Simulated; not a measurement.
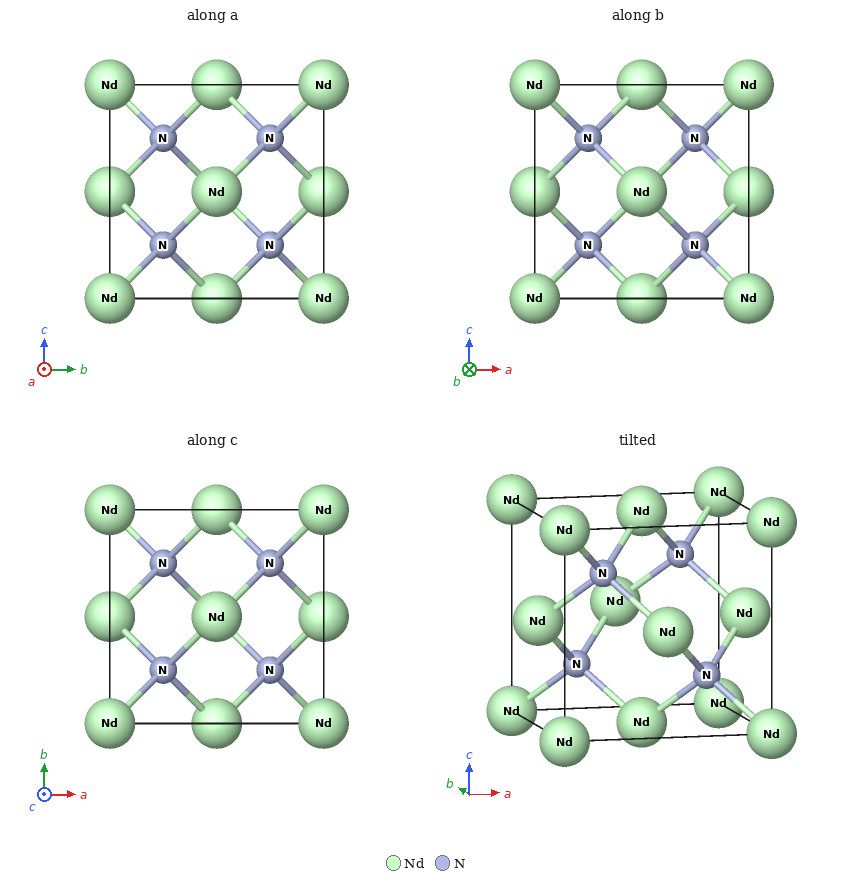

The figure gives a ball-and-stick picture of the atoms, viewed along the a axis, along the b axis, along the c axis and slightly off an axis. The conventional unit cell is drawn as a box.

Lattice parameters: a = 5.332 Å, b = 5.332 Å, c = 5.332 Å, α = 90.00°, β = 90.00°, γ = 90.00°.

Question: Transcribe the picture into a table of Wyckoff sites.

Answer: Space group F-43m (No. 216).
```
atom  site       x       y       z
  Nd    4a  0.0000  0.0000  0.0000
   N    4d  0.2500  0.2500  0.7500
```

The structure was taken from a structure type filled with these elements by a generator (whether the compound takes this form wasn't checked). The cell was then strained or its atoms displaced on purpose. It went into a calculation with the program.

The run behind this (2 atoms in its input) took 8.5 min on one thread (processor not recorded). The program was a development build.
